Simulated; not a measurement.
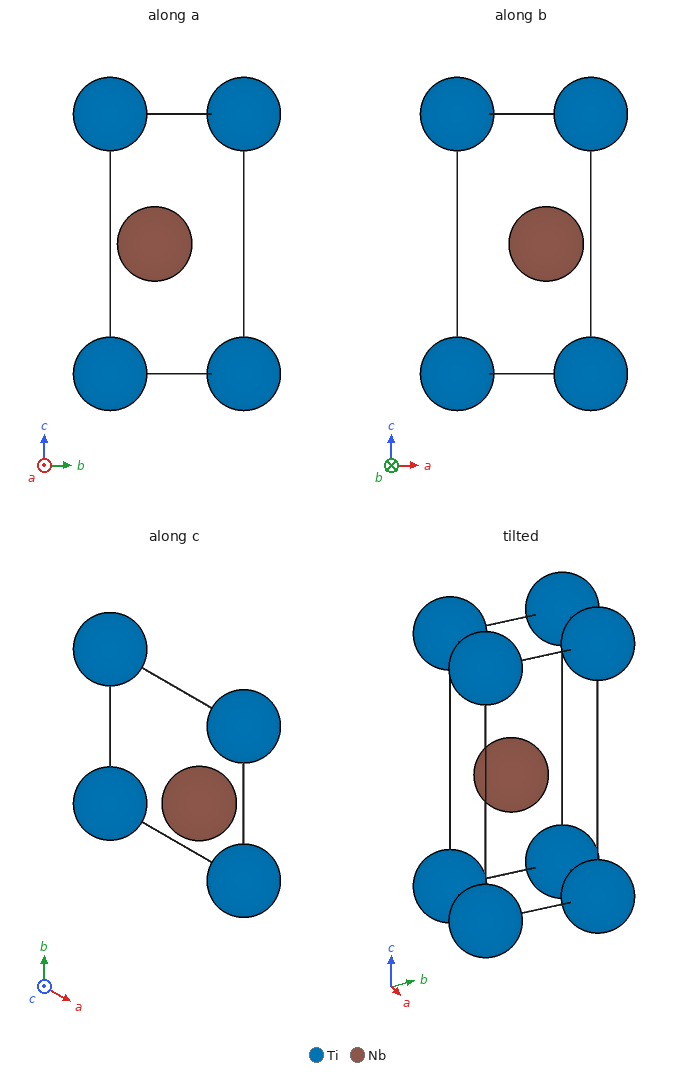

A spheres-only picture of a crystal structure, seen along the a axis, along the b axis, along the c axis and slightly off an axis. The conventional unit cell is outlined; an atom on or near a face, edge or corner is repeated at each equivalent position.

Lattice parameters: a = 2.911 Å, b = 2.911 Å, c = 4.900 Å, α = 90.00°, β = 90.00°, γ = 120.00°.

Question: Write down what is shown as a table of Wyckoff sites.

Answer: Space group P-6m2 (No. 187).
```csv
atom,site,x,y,z
Ti,1a,0.0000,0.0000,0.0000
Nb,1f,0.6667,0.3333,0.5000
```

The initial geometry was a structure type filled with these elements by a generator (whether the compound takes this form wasn't checked). Cell shown after relaxation with the program, DFT PBE, scalar-relativistic, plane waves, PAW.

Time and hardware: the PBE cell relaxation behind this (2 atoms in its input) took 3.3 min of wall time on one thread of Intel Xeon Platinum 8259CL (Skylake/Cascade Lake), with a peak memory of 0.65 GiB. The host was shared, and the program was a development build.
